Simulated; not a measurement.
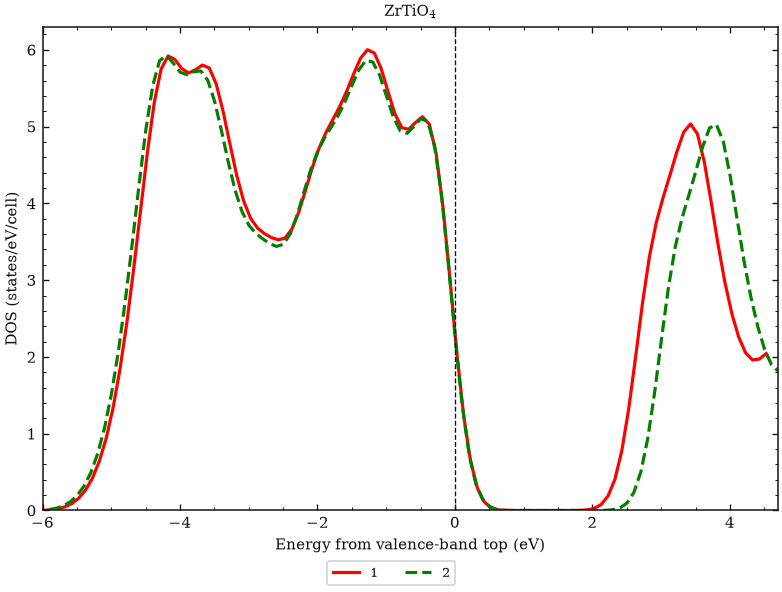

Total densities of states of ZrTiO$_{4}$, space group P-4m2, 6 atoms in the cell, relaxed with r2SCAN (a = 3.490 Å, c = 5.208 Å (tetragonal axes)), by two methods on the same cell. The DOS curves are built from the levels of the k mesh with Gaussians 0.55 eV wide, which also blur the band edges; ripples of that width can come from the mesh. Each is counted from its own valence-band top.

> Which curve is which? The methods: r2SCAN, PBE.

1 is PBE; 2 is r2SCAN. PBE gives a gap of 2.43 eV and r2SCAN gives a gap of 2.81 eV.

Settings. PBE: built-in PAW set, no spin polarisation, no spin-orbit coupling, 8×8×6 k mesh, 420 eV cutoff, Fermi-Dirac smearing of 0.02 eV. r2SCAN: built-in PAW set, no spin polarisation, no spin-orbit coupling, 8×8×6 k mesh, 500 eV cutoff, fixed occupations.

Gaps are the smallest over all k points computed. The cell is at 5 GPa in PBE and 0 GPa in r2SCAN. LDA, GGA and most meta-GGA functionals understate gaps. The cell was built by a generator and needn't be a form met in nature. r2SCAN: the PAW data sets were made with another functional.

Wall times with 6 atoms in the input: PBE band structure, 4.4 s; r2SCAN single point, 7.1 s. They ran on 4 threads of Intel Xeon Platinum 8259CL (Skylake/Cascade Lake). Each time covers all that its run computed. The hosts were shared, so the times are rough. The program was a development build.
